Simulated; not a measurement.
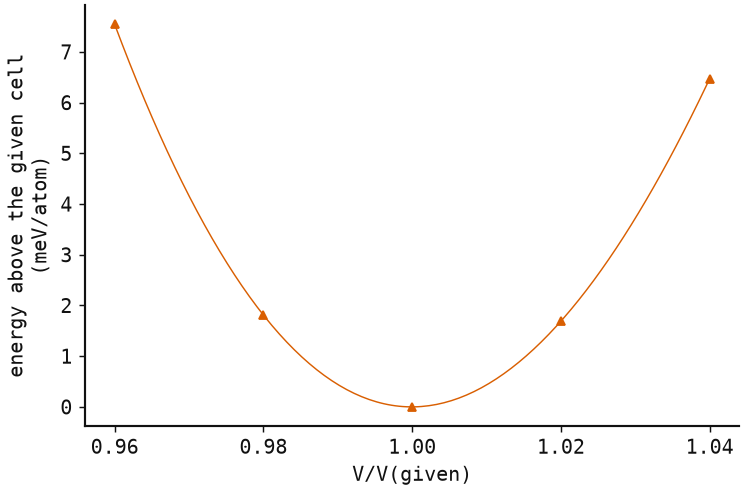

Plotted: energy above the given cell against V/V(given) for RbYbO₂, space group R-3m (No. 166) (cell built by us, not taken from a database).

The given structure:
```cif
data_structure
_symmetry_space_group_name_H-M 'P 1'
_symmetry_Int_Tables_number 1
_cell_length_a 6.7667
_cell_length_b 6.7667
_cell_length_c 6.7667
_cell_angle_alpha 29.382
_cell_angle_beta 29.382
_cell_angle_gamma 29.382
_cell_volume 66.00
loop_
_atom_site_label
_atom_site_type_symbol
_atom_site_fract_x
_atom_site_fract_y
_atom_site_fract_z
_atom_site_occupancy
Rb1 Rb 0.50000 0.50000 0.50000 1
Yb1 Yb 0.00000 0.00000 0.00000 1
O1 O 0.27494 0.27494 0.27494 1
O2 O 0.72506 0.72506 0.72506 1
```

How it was computed, with an electronic-structure code: plane-wave density functional theory, PAW datasets, Gaussian smearing 0.05 eV: equation of state, the given zero-pressure cell scaled in volume with shape and atoms relaxed. Level: revPBE with D3(BJ), collinear spin. Hubbard U_eff: Yb 6 eV. The state reached is ferromagnetic.

| setting | value |
| --- | --- |
| exact exchange fraction | 0 |
| fraction rule | fixed |
| exchange screening | 0 1/Å |
| wave cutoff | 420 eV |
| k mesh | 8×8×8 |

V(given) is 16.50 Å³/atom.

From this curve and the settings, what does the calculation give for the pressure at the same points?

The pressure falls from 3.80 GPa at V/V(given) 0.96 to −3.02 GPa at 1.04, and changes sign near 1.00.

```json
{"V/V(given)": "0.96", "pressure (GPa)": "3.80"}
{"V/V(given)": "0.98", "pressure (GPa)": "1.79"}
{"V/V(given)": "1.00", "pressure (GPa)": "0.00"}
{"V/V(given)": "1.02", "pressure (GPa)": "-1.60"}
{"V/V(given)": "1.04", "pressure (GPa)": "-3.02"}
```

Keep in mind: no spin-orbit coupling, which matters for these elements; state of the open shells carried from another run.

Run times: 5 of the runs behind this (inputs of 4 atoms) took 28 to 33 s of wall time each (median 31 s), on 4 threads of Arm Neoverse V1. Launch command: `dft run input.yaml --threads 4 --pin off --max-ram 6144MiB --backend cpu --events-out ev --progress --plain --runs-dir out`. The hosts were shared with other jobs. The program was a development build.
